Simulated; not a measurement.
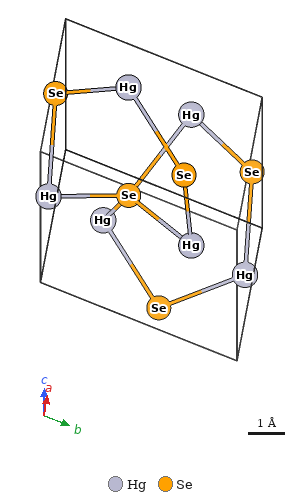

Phonons of crystalline HgSe (a generated structure), at the zone centre. Style: ball-and-stick. Shown: the cell of the calculation, from a free direction.

These are results of an electronic-structure code, DFT PBE, scalar-relativistic, plane waves, PAW, not measurements.

Input file:
```yaml
crystal:
  lattice:
    - [6.8290089861, 2.87e-08, 0.0]
    - [-3.4145045179, 5.9140952503, 0.0]
    - [0.0, 0.0, 4.4058641664]
  atoms:
    - { symbol: Hg, position: [0.6804159649, 0.6804159649, 0.0] }
    - { symbol: Hg, position: [0.3195840351, 0.0, 0.3333333333] }
    - { symbol: Hg, position: [0.0, 0.3195840351, 0.6666666667] }
    - { symbol: Se, position: [0.0, 0.6020283258, 0.1666666667] }
    - { symbol: Se, position: [0.3979716742, 0.3979716742, 0.5] }
    - { symbol: Se, position: [0.6020283258, 0.0, 0.8333333333] }
basis:
  ecutwfc: 420
kpoints:
  mp_grid: { grid: [6, 6, 10] }
hamiltonian:
  xc: pbe
scf:
  occupations: { method: fermi_dirac, width: 0.15 }
output:
  eigenvalues: true
phonons:
  method: dfpt
  eigenvectors: true
  qmesh: [1, 1, 2]
  temperatures: { t_max: 1000, t_step: 100 }
  qpath:
    path:
      - [[0.0, 0.0, 0.0], [0.5, 0.0, 0.0], [0.33333333, 0.33333333, 0.0], [0.0, 0.0, 0.0], [0.0, 0.0, 0.5], [0.5, 0.0, 0.5], [0.33333333, 0.33333333, 0.5], [0.0, 0.0, 0.5]]
      - [[0.5, 0.0, 0.5], [0.5, 0.0, 0.0]]
      - [[0.33333333, 0.33333333, 0.5], [0.33333333, 0.33333333, 0.0]]
    npoints: 8
```

Command:
```bash
dft run input.yaml --threads 4 --pin off --max-ram 8192MiB --backend cpu --events-out ev --progress --plain --runs-dir out
```

The frequencies depend somewhat on the k-mesh and the smearing.

Question: List the optical modes.

Answer: The calculation's cell holds 6 atoms, so there are 15 optical modes, in 10 levels. The optical modes span 5E + 2A₁ + 3A₂. The lowest is so near zero that its sign isn't certain.

```json
{"level": "1", "symmetry": "E", "frequency (cm⁻¹)": "12", "activity": "infrared- and Raman-active"}
{"level": "2", "symmetry": "A₁", "frequency (cm⁻¹)": "17", "activity": "Raman-active"}
{"level": "3", "symmetry": "A₂", "frequency (cm⁻¹)": "41", "activity": "infrared-active"}
{"level": "4", "symmetry": "E", "frequency (cm⁻¹)": "62", "activity": "infrared- and Raman-active"}
{"level": "5", "symmetry": "A₂", "frequency (cm⁻¹)": "92", "activity": "infrared-active"}
{"level": "6", "symmetry": "E", "frequency (cm⁻¹)": "97", "activity": "infrared- and Raman-active"}
{"level": "7", "symmetry": "E", "frequency (cm⁻¹)": "153", "activity": "infrared- and Raman-active"}
{"level": "8", "symmetry": "A₁", "frequency (cm⁻¹)": "155", "activity": "Raman-active"}
{"level": "9", "symmetry": "E", "frequency (cm⁻¹)": "167", "activity": "infrared- and Raman-active"}
{"level": "10", "symmetry": "A₂", "frequency (cm⁻¹)": "205", "activity": "infrared-active"}
```

In this calculation the crystal has no gap, so free carriers would screen its infrared response.

The displacement patterns (one member of each degenerate set), 6 of the levels:

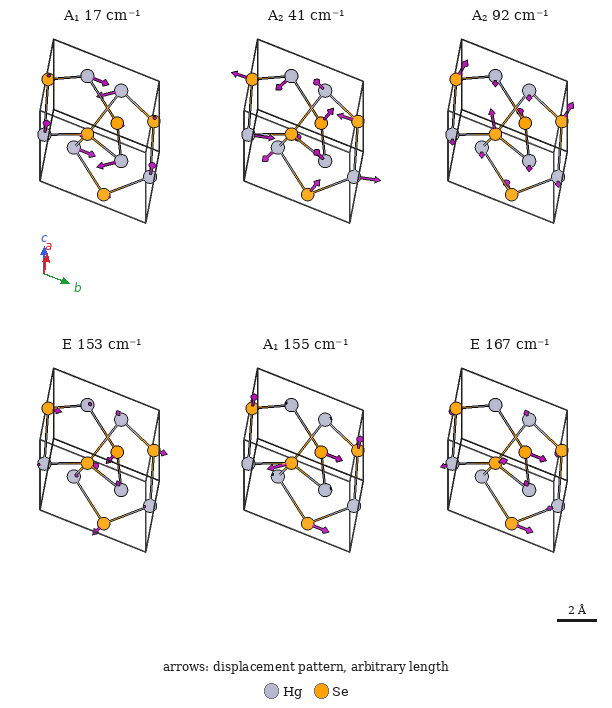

Run time: the PBE phonon run behind this took 9.1 min of wall time on 4 threads of Arm Neoverse V2, with a peak memory of 4.4 GiB. The host was shared, and the program was a development build.
